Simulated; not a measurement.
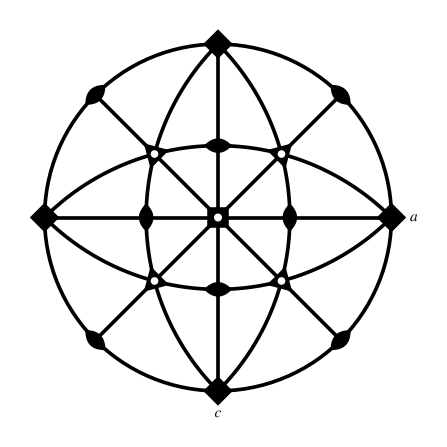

Stereographic projection: heavy lines are mirror planes (a heavy rim: a mirror in the plane of the page); lens, triangle, square and hexagon are 2-, 3-, 4- and 6-fold axes, a lens in an open square is −4, a triangle in an open hexagon −6; thin dashed diameters join the ends of axes that lie in the page; a small open circle marks inversion. The b axis points at the viewer. Computed from the symmetry operations of a computed or model structure of composition GaN, which need not be its known form.

> Identify the point group and its elements.

m-3m (Oh), order 48, cubic system: three fourfold axes, four threefold axes, six twofold axes, nine mirror planes, an inversion centre.

> Which physical properties does it allow?

It is centrosymmetric, so neither piezoelectric nor pyroelectric; it is not chiral.

Timing: the PBE cell relaxation behind this (6 atoms in its input) took 2 min (wall time) on one thread of Arm Neoverse V1, with a peak memory of 0.47 GiB. The host was shared, so the time is rough. The program was a development build.
